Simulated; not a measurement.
The cell of BaS. The cell is taken from the geometry relaxed with DFT, PBEsol, plane waves, PAW.

```xyz
8
Lattice="12.6645 0.0000 0.0000 0.0000 4.4757 0.0000 0.0000 0.0000 4.4791" Properties=species:S:1:pos:R:3 pbc="T T T"
Ba   11.0814    1.1189    1.1240
Ba    1.5831    3.3568    3.3551
Ba    7.9154    3.3568    3.3636
Ba    4.7491    1.1189    1.1156
S     7.9153    1.1189    1.1245
S     4.7492    3.3568    3.3547
S    11.0814    3.3568    3.3640
S     1.5831    1.1189    1.1151
```

At each point the valence sum V of a Li+ ion is computed from the anions within 5 Å (s = exp((R0 − d)/b), R0 fitted to published crystal structures with b = 0.37 Å; R0: Li+–S 1.950 Å). Points too close to the other cations are excluded (2.4 Å from Ba). Li+ is a guest here, not part of the formula. This is an empirical screen for pathways, not an energy calculation.

Question: Along which directions could Li+ move by this screen?

Answer: No path opens below 0.7 v.u. These are grid estimates, good to about 0.1 v.u.

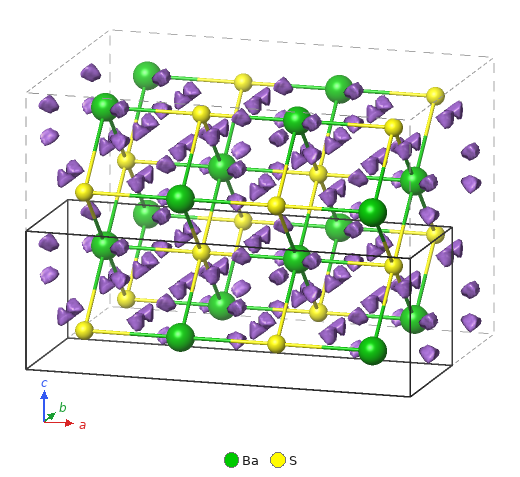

Bond-valence mismatch map for Li+ in BaS: the purple surface encloses the points where |V − 1| < 0.4 v.u. (1×2×2 cells, view from a free direction). Pale faces close the region where the drawn box cuts it.

Cost: the PBEsol relaxation behind this (8 atoms in its input) took 55 s of wall time on 2 threads of AMD EPYC 7R13 (Zen 3), with a peak memory of 0.85 GiB. The command was `dft run input.yaml --threads 2 --pin off --max-ram 20275MiB --backend cpu --events-out ev --progress --plain --runs-dir out`. The host was shared, and the program was a development build.
